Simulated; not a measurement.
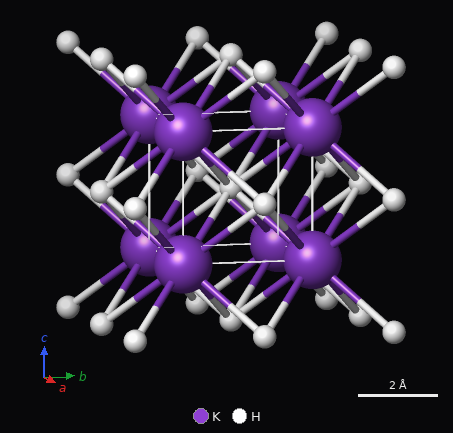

The image is a ball-and-stick drawing of a crystal, viewed slightly off an axis. The lines enclose the unit cell; boundary atoms appear with their images. Outside the box, the atoms bonded to those within are drawn.

KH, a = 3.413 Å, b = 3.413 Å, c = 3.412 Å, α = 90.00°, β = 90.00°, γ = 90.07°. Within 0.01 Å the space group is Pm-3m (No. 221), primitive cubic: caesium chloride (CsCl, B2) type. Source of the structure: a structure type filled with these elements by a generator (whether the compound takes this form wasn't checked). Earlier steps of the study may have refined or changed the cell and positions. A calculation with the program used it as input.

This one geometry was computed with an electronic-structure code (DFT, plane waves, PAW) at three levels of theory: HSE06, r2SCAN and PBE.

**How does the band gap change with the level of theory?**

PBE: a gap of 2.20 eV, indirect; r2SCAN: a gap of 2.75 eV, indirect; HSE06: a gap of 3.13 eV, indirect.

**Collect the results in a table.**

| level | cutoff (eV) | k-mesh of the run's cell | gap (eV) | pressure (GPa) |
| --- | --- | --- | --- | --- |
| HSE06 | 420 | 6×6×6 | 3.13 | -0.3 |
| r2SCAN | 500 | 8×8×8 | 2.75 | -0.7 |
| PBE | 420 | 8×8×8 | 2.20 | 0.0 |

Gaps are taken on the k-mesh, the band path or extra points of each run.

Wall-clock times with 2 atoms in the input: PBE single point, 6.8 s; r2SCAN single point, 11 s; HSE06 single point, 1.9 min. They ran on one thread of Intel Xeon 6975P-C (Granite Rapids). Each time covers all that its run computed. The hosts were shared, so the times are rough. The program was a development build.
